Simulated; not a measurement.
## Electronic structure of ScF3 in real space

```
Sc F
1.0
     3.55446    0.00000    0.00000
    -1.77723    3.07826    0.00000
     0.00000    0.00000   12.12234
Sc F
3 9
Direct
  0.33333 0.66667 0.16667
  0.00000 0.00000 0.50000
  0.66667 0.33333 0.83333
  0.00000 0.00000 0.21659
  0.66667 0.33333 0.54993
  0.33333 0.66667 0.88326
  0.66667 0.33333 0.11674
  0.33333 0.66667 0.45007
  0.00000 0.00000 0.78341
  0.00000 0.00000 0.00000
  0.66667 0.33333 0.33333
  0.33333 0.66667 0.66667
```

Space group R-3m; a structure generated by program, which may or may not match a known phase.

Level of theory: DFT PBE, scalar-relativistic, plane waves, PAW.

The density is the valence pseudo-density of a PAW calculation; it isn't the true density close to the nuclei.

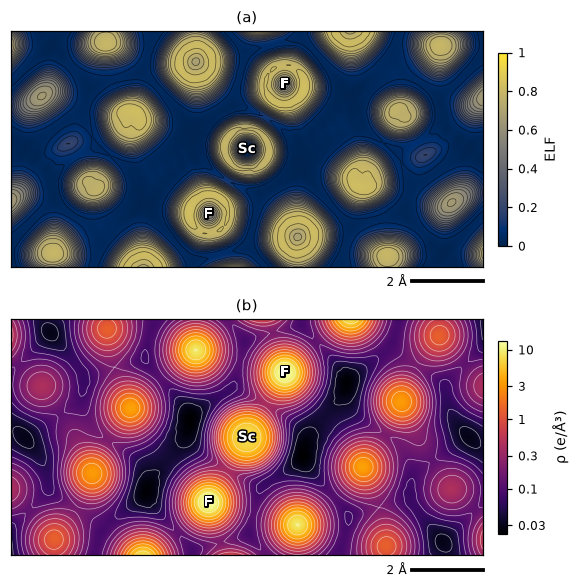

Figure 1. (a) electron localisation function; (b) valence pseudo-density on the (111) plane of the conventional cell.

Describe what can be read from this map.

Answer. The section cuts through Sc and F sites. Atoms just off the plane (Sc, 0.6 Å away and F, 0.3 Å away) can leave unmarked features too. Sc–F (2.14 Å): ρ at the midpoint is about 0.4 e/Å³; the ELF peaks at about 0.80 in the valence shell of F, 0.6 Å from its nucleus, and drops to about 0.10 between the two atoms (no localised pair shows between them). Between the atoms the lowest density in this plane is 0.02 e/Å³. The features right at Sc lie inside the PAW spheres, where the map follows smoothed inner orbitals and isn't to be read closely.

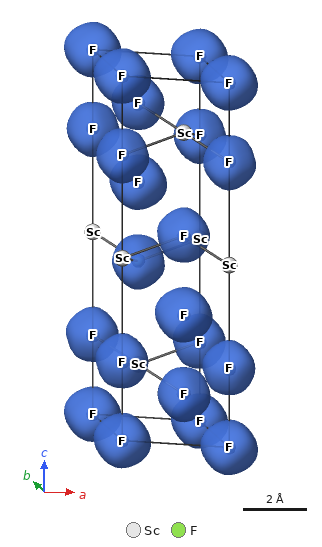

Figure 2. Isosurface of the ELF at 0.6 (blue), seen slightly off an axis. Core shells and regions of very low density are left out. Sticks mark near contacts.

Where are the electrons localised?

Answer. At this value the surface marks out nine regions wrapped around F (the valence shell of each), counted in one cell of 12 atoms. Regions shared between cells count once.

Metal or insulator at this level of theory?

Answer. It is gapped, with a Kohn–Sham gap of 3.5 eV at the computed k-points (the band edges may lie off the mesh, which would make the gap smaller).

Time and hardware: the PBE cell relaxation behind this (4 atoms in its input) took 20 s of wall time on one thread of AMD EPYC 7R43 (Zen 3), with a peak memory of 0.52 GiB. Command: `dft run input.yaml --threads 1 --pin off --max-ram 2560MiB --backend cpu --events-out ev --progress --plain --runs-dir out`. The host was shared with other jobs. The program was a development build.
